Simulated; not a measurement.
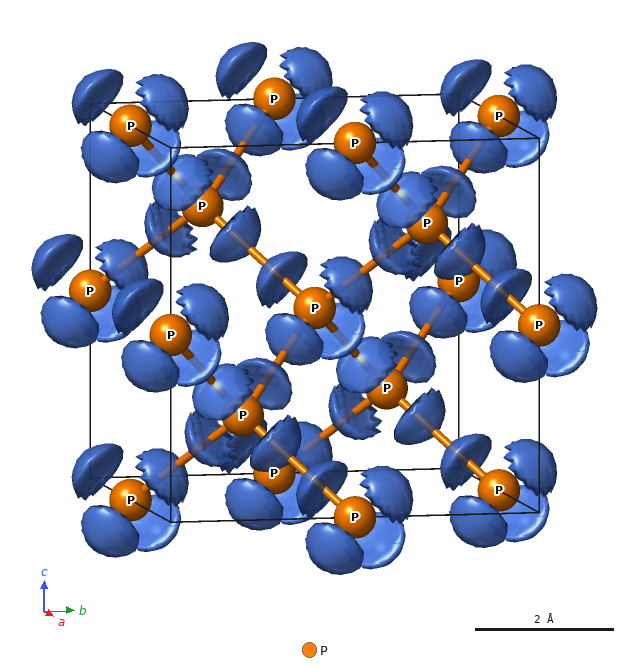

Figure 1: P. Isosurface of the electron localisation function at 0.8 (blue), seen slightly off an axis. Core shells and regions of very low density are left out. Sticks mark near contacts.

Space group Fd-3m; set up as P, diamond; a generated structure, not necessarily the stable one.

Computed with an electronic-structure code, DFT, PBE, plane waves (420 eV) with PAW, scalar-relativistic.

In a PAW calculation such maps are meaningful between the atoms, not at the nuclei.

```
P
1.0
     5.47821    0.00000    0.00000
     0.00000    5.47821    0.00000
     0.00000    0.00000    5.47821
P
8
Direct
  0.75000 0.25000 0.25000
  0.25000 0.75000 0.25000
  0.25000 0.25000 0.75000
  0.75000 0.75000 0.75000
  0.50000 0.00000 0.00000
  0.00000 0.50000 0.00000
  0.00000 0.00000 0.50000
  0.50000 0.50000 0.50000
```

What do the ELF domains correspond to?

Answer. The ELF exceeds this value in 32 regions between bonded P–P atoms, counted in one cell of 8 atoms. Any copies at cell faces, edges or corners count once.

Values along some short contacts:
P–P (2.37 Å): the ELF peaks at about 0.85 between the atoms.

Timing: the run behind this (2 atoms in its input) took 8.3 s (wall time) on one thread of Intel Xeon Platinum 8259CL (Skylake/Cascade Lake). Command: `dft run input.yaml --threads 1 --pin off --max-ram 3584MiB --backend cpu --events-out ev --progress --plain --runs-dir out`. The host was shared, and the program was a development build.
